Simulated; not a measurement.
## Run report: ZnS, geometry relaxation (part 1 of 3)

- system: ZnS (20 atoms in the cell)
- method: DFT PBE, scalar-relativistic, plane waves, PAW, no spin polarisation

It belongs to a series of runs on one base structure; here: (5,5) tube.

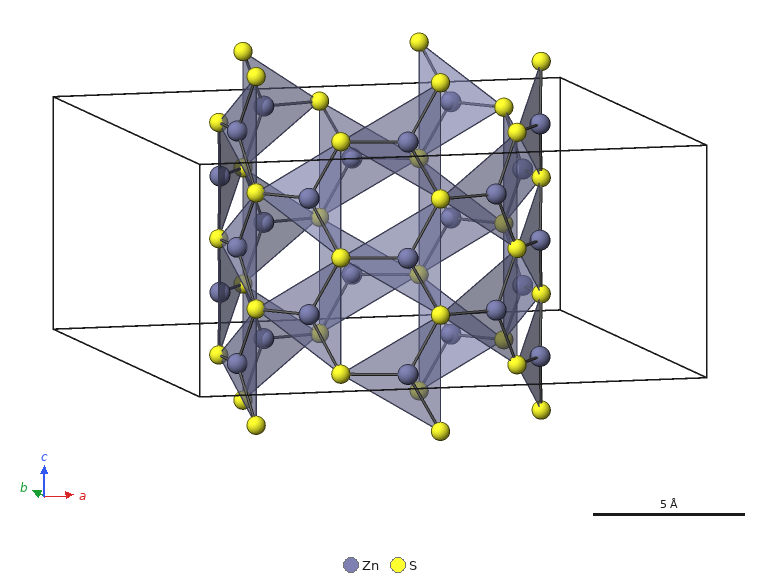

The starting structure (polyhedral view of the 2 repeat of the cell, with the vacuum cut short, seen slightly off an axis; polyhedra are completed across the faces of the cell).

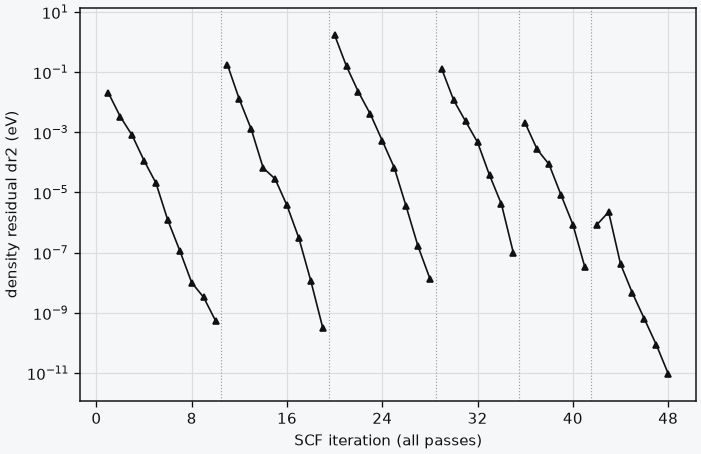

Convergence of the self-consistent field: density residual dr2 against the SCF iteration. The dotted lines part the SCF passes of the relaxation: geometry steps, rejected trials and re-solves on a re-selected basis. The 6 passes take 6 to 10 iterations each, 48 in all.

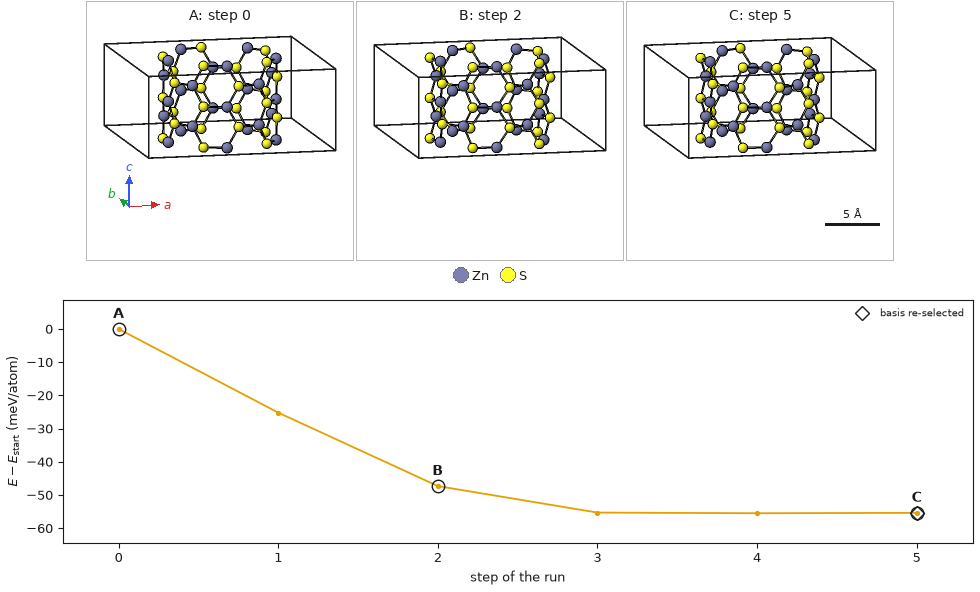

Frames of the relaxation (ball-and-stick view of the 2 repeat of the cell, with the vacuum cut short, seen slightly off an axis) above the curves, on which the letters mark them (the first geometry is step 0 here and step 1 in the log).

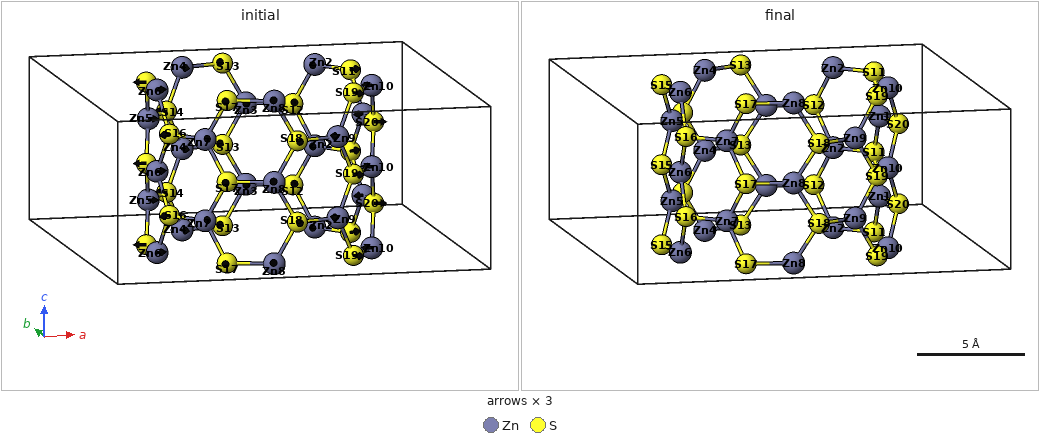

Before (left) and after (right) the relaxation, at one scale (ball-and-stick view of the 2 repeat of the cell, with the vacuum cut short, seen slightly off an axis). The black arrows give the displacements (without the part carried along by the change of the cell), magnified 3 times. The largest moves relative to the cell, 0.22 Å, are those of 10 atoms (S11, S12, S13, S14 and others). Largest moves by element: S 0.22 Å, Zn 0.18 Å. Along the periodic axis the drawn cell goes c 7.772 → 7.652 Å (−1.5 %). Among the contacts that change: Zn10–S19 2.227 → 2.251 Å, Zn10–S20 2.243 → 2.262 Å. Among the angles that change: Zn6–S16–Zn7 118.4° → 111.4°, S17–Zn7–S17 120.1° → 115.5°, Zn6–S16–Zn6 120.1° → 115.5°. The energy falls by 55.5 meV per atom in 4 geometry steps. Largest force component: 0.52 eV/Å at the start, 0.0057 eV/Å at the end. A last SCF at the same geometry on a re-selected plane-wave basis shifts the energy by +0.1 meV per atom. (Atoms are counted from 1 in the order of the input.)

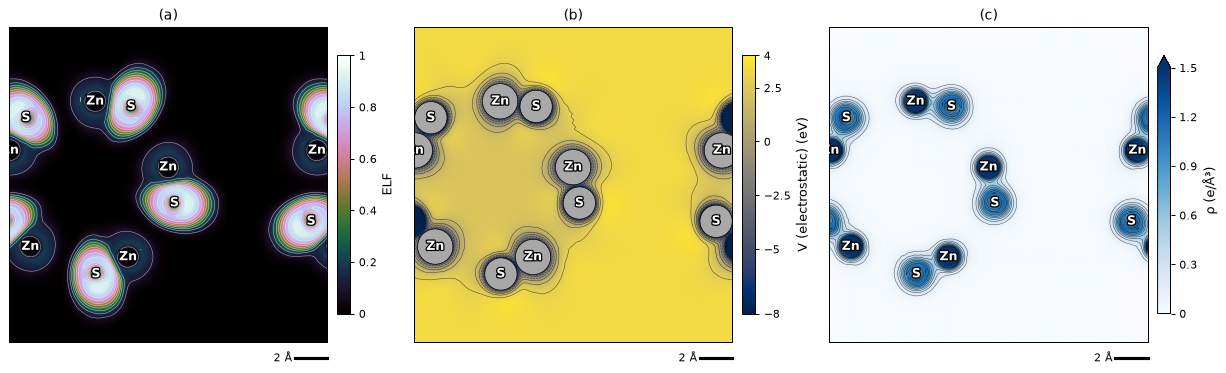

(a) electron localisation function; (b) electrostatic potential energy of an electron; (c) valence charge density (pseudo) on the (001) plane of the calculation cell, a cut from vacuum to vacuum. Grey discs, where drawn, cover atomic cores. The section cuts through Zn and S sites. Zn–S (2.25 Å): ρ at the midpoint is about 0.6 e/Å³; the ELF is about 0.60 at the midpoint. The density dies away to nearly zero in the vacuum. In a PAW calculation such maps are meaningful between the atoms, not at the nuclei.

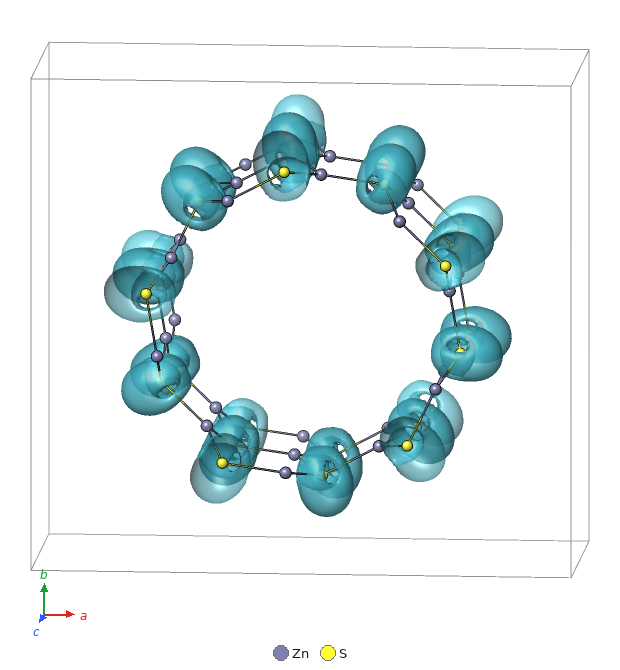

Isosurface of the electron localisation function at 0.8 (cyan), seen from the side, at a tilt. Only the valence region is drawn (cores and ρ < 0.01 e/Å³ removed). Sticks mark near contacts. Counts are for one cell; the picture repeats the cell along the surface. Along the contacts the grid gives the following. Zn–S (2.25 Å): the ELF is about 0.60 at the midpoint.

These pictures come from the run below.

The input:
```yaml
crystal:
  lattice:
    - [19.0, 0.0, 0.0]
    - [0.0, 19.5, 0.0]
    - [0.0, 0.0, 3.8860862409]
  atoms:
    - { symbol: Zn, position: [0.7757490283, 0.5571093867, 0.5] }
    - { symbol: Zn, position: [0.6886342249, 0.7041277481, 1.0] }
    - { symbol: Zn, position: [0.529467559, 0.7731762477, 0.5] }
    - { symbol: Zn, position: [0.3590452872, 0.7378807056, 1.0] }
    - { symbol: Zn, position: [0.2424629248, 0.6117228192, 0.5] }
    - { symbol: Zn, position: [0.2242509717, 0.4428906133, 1.0] }
    - { symbol: Zn, position: [0.3113657751, 0.2958722519, 0.5] }
    - { symbol: Zn, position: [0.470532441, 0.2268237523, 1.0] }
    - { symbol: Zn, position: [0.6409547128, 0.2621192944, 0.5] }
    - { symbol: Zn, position: [0.7575370752, 0.3882771808, 1.0] }
    - { symbol: S, position: [0.7575370752, 0.6117228192, 1.0] }
    - { symbol: S, position: [0.6409547128, 0.7378807056, 0.5] }
    - { symbol: S, position: [0.470532441, 0.7731762477, 1.0] }
    - { symbol: S, position: [0.3113657751, 0.7041277481, 0.5] }
    - { symbol: S, position: [0.2242509717, 0.5571093867, 1.0] }
    - { symbol: S, position: [0.2424629248, 0.3882771808, 0.5] }
    - { symbol: S, position: [0.3590452872, 0.2621192944, 1.0] }
    - { symbol: S, position: [0.529467559, 0.2268237523, 0.5] }
    - { symbol: S, position: [0.6886342249, 0.2958722519, 1.0] }
    - { symbol: S, position: [0.7757490283, 0.4428906133, 0.5] }
basis:
  ecutwfc: 420
kpoints:
  mp_grid: { grid: [1, 1, 12] }
hamiltonian:
  xc: pbe
scf:
  occupations: { method: gaussian, width: 0.05 }
output:
  forces: true
  stress: true
  eigenvalues: true
  populations: true
  write_density: true
  write_potential: true
  elf: true
  volumetric_format: npy
relax:
  adjacent_minimum: "off"
  f_tol: 0.02
  max_steps: 45
  cell: { fix: [a, b, alpha, beta, gamma], stress_tol: 0.03 }
```

Run as:
```bash
dft run input.yaml --threads 4 --pin off --max-ram 11264MiB --backend cpu --events-out ev --progress --plain --runs-dir out
```

What the program printed:
```
Engine: dft, aarch64-unknown-linux-gnu
Pseudopotentials: kind: paw
Pseudopotential: Zn, paw, valence charge 12, recommended cutoff 420 eV (normal), Zn.paw
Pseudopotential: S, paw, valence charge 6, recommended cutoff 420 eV (normal), S.paw
Functional definition: PBE
  parameter kappa = 0.804
  parameter beta = 0.06672455060314922
  exchange = pbe_x(kappa = kappa, mu = beta*pi^2/3)
  correlation = pbe_c(beta = beta)
Crystal: 20 atoms, lattice volume = 1439.795 Å³
Basis set: ecut = 420 eV, 28243 PW (Γ), exchange–correlation on 256×270×54 points (8 copies of the dense FFT grid, shifted against one another)
Bands: 110, of which v1, the nominal top of the filled ones, is band 90 counted from 1 (89 counted from 0)
Symmetry: 4 space group operations
Space group: P21/m (ITA 11), of the structure as read, at distance tolerance 1.1e-4 Å
k-points: 7 of 12
Non-local potential: Zn, projectors of the file, l = 0: 2, l = 1: 2, l = 2: 3, l = 3: 1
Non-local potential: S, projectors of the file, l = 0: 2, l = 1: 2, l = 2: 2
PAW form: soft (Blöchl's): semilocal exchange-correlation on the pseudo side does not see the compensation charge
PAW one-centre angular grid: Zn, 590 points (default); XC on 64 Gauss nodes
PAW one-centre angular grid: S, 110 points (default); XC on 64 Gauss nodes
Initial density: superposition of atomic densities (neutral atoms: chi_scale 0, normalization atom), corrected by the library's trained network
Initial wavefunctions: pseudopotential atomic-orbital guess
Functional: x = pbe(κ = 0.804, μ = 0.2195149727645171), c = pbe(β = 0.06672455060314922)
SCF iter   1: F=—  HF=-42222.125023 eV  |F-HF|=—  |Δ(HF+E_count)|=         —  Δρ=1.01e-3  dr2=2.04e-2  ethr=1.77e-3  ⟨swp⟩=7.4  Hψ=3664  notcnv=0  defer=12
preconditioner: auto → Resta (q_TF=auto, 1.929 Å⁻¹)  ε∞=2.7  [insulator: Δε(μ)=2.419 eV  Ē_g=10.017 eV  σ=0.050 eV  W_gap=1.00  n_scr=182 (ndim 8)  ℏωp=13.1 eV  f_vac=0.643  D(μ)=0.00/eV (n_scr^D=0)  ε∞_Penn≈2.7  vacuum switching on, ρ_ref=7.3e-3 e/Å³]
SCF iter   2: F=—  HF=-42222.139702 eV  |F-HF|=—  |Δ(HF+E_count)|=   1.47e-2  Δρ=4.41e-4  dr2=3.31e-3  ethr=1.13e-5  ⟨swp⟩=2.1  Hψ=1490  notcnv=0  defer=99
SCF iter   3: F=—  HF=-42222.145032 eV  |F-HF|=—  |Δ(HF+E_count)|=   5.33e-3  Δρ=3.09e-4  dr2=7.86e-4  ethr=1.84e-6  ⟨swp⟩=2.0  Hψ=1315  notcnv=0  defer=99
SCF iter   4: F=—  HF=-42222.145446 eV  |F-HF|=—  |Δ(HF+E_count)|=   4.14e-4  Δρ=9.03e-5  dr2=1.14e-4  ethr=4.36e-7  ⟨swp⟩=2.0  Hψ=1229  notcnv=0  defer=99
SCF iter   5: F=—  HF=-42222.145593 eV  |F-HF|=—  |Δ(HF+E_count)|=   1.47e-4  Δρ=3.38e-5  dr2=2.03e-5  ethr=6.31e-8  ⟨swp⟩=2.0  Hψ=1299  notcnv=0  defer=99
SCF iter   6: F=—  HF=-42222.145336 eV  |F-HF|=—  |Δ(HF+E_count)|=   2.57e-4  Δρ=7.67e-6  dr2=1.17e-6  ethr=1.13e-8  ⟨swp⟩=2.0  Hψ=1253  notcnv=0  defer=99
SCF iter   7: F=—  HF=-42222.145339 eV  |F-HF|=—  |Δ(HF+E_count)|=   3.42e-6  Δρ=2.38e-6  dr2=1.16e-7  ethr=6.53e-10  ⟨swp⟩=2.0  Hψ=1299  notcnv=0  defer=99
iter 8 did not close the SCF: its close was put off until two iterations running show no level that it waits for move by more than its bar (scf_convergence_deferred on its scf_iter line)
SCF iter   8: F=-42222.145339 eV  HF=-42222.145339 eV  |F-HF|=9.24e-10  |Δ(HF+E_count)|=   6.81e-8  Δρ=8.59e-7  dr2=9.97e-9  ethr=5.56e-11  ⟨swp⟩=17.7  Hψ=6578  notcnv=0
iter 9 did not close the SCF: its close was put off until two iterations running show no level that it waits for move by more than its bar (scf_convergence_deferred on its scf_iter line)
SCF iter   9: F=-42222.145339 eV  HF=-42222.145339 eV  |F-HF|=4.91e-9  |Δ(HF+E_count)|=   7.26e-9  Δρ=5.24e-7  dr2=3.26e-9  ethr=5.54e-12  ⟨swp⟩=7.6  Hψ=4953  notcnv=0
SCF iter  10: F=-42222.145339 eV  HF=-42222.145339 eV  |F-HF|=8.29e-10  |Δ(HF+E_count)|=   1.21e-9  Δρ=2.20e-7  dr2=5.43e-10  ethr=1.81e-12  ⟨swp⟩=6.1  Hψ=4682  notcnv=0
SCF 1 converged in 10 iterations: F = -42222.145339 eV  dr2 = 5.43e-10
  greatest PAW one-centre occupation: 0.986 electrons in one spin orbital (limit 2), on the Zn atom at site 6 (counted from 0), in its partial waves of l = 2
relax step   1: F+E_penalty+E_count = -42222.14533905 eV  Δ(F+E_penalty+E_count) = +0.000e0 eV  max|allowed force component| = 5.214e-1 eV/Å  Δτ_max = 0.0000 Å  P = +0.262 GPa  Ω = 1439.795 Å³  fix = [a, b, alpha, beta, gamma]  reactions: a +0.309, b +0.309 GPa; gamma -0.000 GPa/rad  (10 SCF iters, dr2 threshold 1.00e-7 eV, accepted)
Crystal: 20 atoms, lattice volume = 1439.992 Å³
Initial density: handed on by an earlier stage of this run
Initial wavefunctions: those handed on with the density
iter 1 solved again at ethr=9.55e-5 eV; its pass at ethr=3.10e-3 eV (dr2=1.72e-1 eV) is discarded
SCF iter   1: F=—  HF=-42222.690418 eV  |F-HF|=—  |Δ(HF+E_count)|=         —  Δρ=1.94e-3  dr2=1.74e-1  ethr=9.55e-5  ⟨swp⟩=1.9  Hψ=3107  notcnv=0
preconditioner: auto → Resta (q_TF=auto, 1.929 Å⁻¹)  ε∞=2.7  [insulator: Δε(μ)=2.463 eV  Ē_g=9.981 eV  σ=0.050 eV  W_gap=1.00  n_scr=182 (ndim 8)  ℏωp=13.1 eV  f_vac=0.639  D(μ)=0.00/eV (n_scr^D=0)  ε∞_Penn≈2.7  vacuum switching on, ρ_ref=7.2e-3 e/Å³]
SCF iter   2: F=—  HF=-42222.651967 eV  |F-HF|=—  |Δ(HF+E_count)|=   3.85e-2  Δρ=9.16e-4  dr2=1.23e-2  ethr=9.55e-5  ⟨swp⟩=2.9  Hψ=1116  notcnv=0
SCF iter   3: F=—  HF=-42222.649477 eV  |F-HF|=—  |Δ(HF+E_count)|=   2.49e-3  Δρ=3.17e-4  dr2=1.25e-3  ethr=6.84e-6  ⟨swp⟩=2.4  Hψ=1102  notcnv=0
SCF iter   4: F=—  HF=-42222.649043 eV  |F-HF|=—  |Δ(HF+E_count)|=   4.34e-4  Δρ=7.70e-5  dr2=6.49e-5  ethr=6.96e-7  ⟨swp⟩=3.0  Hψ=1455  notcnv=0
SCF iter   5: F=—  HF=-42222.649048 eV  |F-HF|=—  |Δ(HF+E_count)|=   5.45e-6  Δρ=5.29e-5  dr2=2.80e-5  ethr=3.61e-8  ⟨swp⟩=2.0  Hψ=1330  notcnv=0
SCF iter   6: F=—  HF=-42222.649038 eV  |F-HF|=—  |Δ(HF+E_count)|=   1.03e-5  Δρ=1.62e-5  dr2=3.67e-6  ethr=1.56e-8  ⟨swp⟩=2.1  Hψ=1350  notcnv=0  defer=1
iter 7 did not close the SCF: its close was put off until two iterations running show no level that it waits for move by more than its bar (scf_convergence_deferred on its scf_iter line)
SCF iter   7: F=-42222.649038 eV  HF=-42222.649038 eV  |F-HF|=1.62e-7  |Δ(HF+E_count)|=   1.51e-7  Δρ=4.52e-6  dr2=2.98e-7  ethr=1.11e-9  ⟨swp⟩=15.3  Hψ=7360  notcnv=0
iter 8 did not close the SCF: its close was put off until two iterations running show no level that it waits for move by more than its bar (scf_convergence_deferred on its scf_iter line)
SCF iter   8: F=-42222.649038 eV  HF=-42222.649038 eV  |F-HF|=6.53e-9  |Δ(HF+E_count)|=   2.10e-8  Δρ=6.67e-7  dr2=1.14e-8  ethr=1.66e-10  ⟨swp⟩=7.0  Hψ=5326  notcnv=0
SCF iter   9: F=-42222.649038 eV  HF=-42222.649038 eV  |F-HF|=1.53e-10  |Δ(HF+E_count)|=  2.11e-10  Δρ=1.13e-7  dr2=3.16e-10  ethr=6.36e-12  ⟨swp⟩=6.1  Hψ=4915  notcnv=0
SCF 2 converged in 9 iterations: F = -42222.649038 eV  dr2 = 3.16e-10
relax step   2: F+E_penalty+E_count = -42222.64903826 eV  Δ(F+E_penalty+E_count) = -5.037e-1 eV  max|allowed force component| = 3.934e-1 eV/Å  Δτ_max = 0.0867 Å  P = +0.056 GPa  Ω = 1439.992 Å³  energy of the carried Pulay correction = -2.126e-5 eV  fix = [a, b, alpha, beta, gamma]  reactions: a +0.115, b +0.115 GPa; gamma +0.000 GPa/rad  (9 SCF iters, dr2 threshold 2.00e-6 eV, accepted)
Crystal: 20 atoms, lattice volume = 1424.264 Å³
Basis set: ecut = 420 eV, 27919 PW (Γ), exchange–correlation on 256×270×54 points (8 copies of the dense FFT grid, shifted against one another)
iter 1 solved again at ethr=9.48e-4 eV; its pass at ethr=3.10e-3 eV (dr2=1.71e0 eV) is discarded
```

The PBE cell relaxation behind this (20 atoms in its input) took 3.7 min on 4 threads of Arm Neoverse V2, with a peak memory of 4.2 GiB. The host was shared with other jobs. The program was a development build.
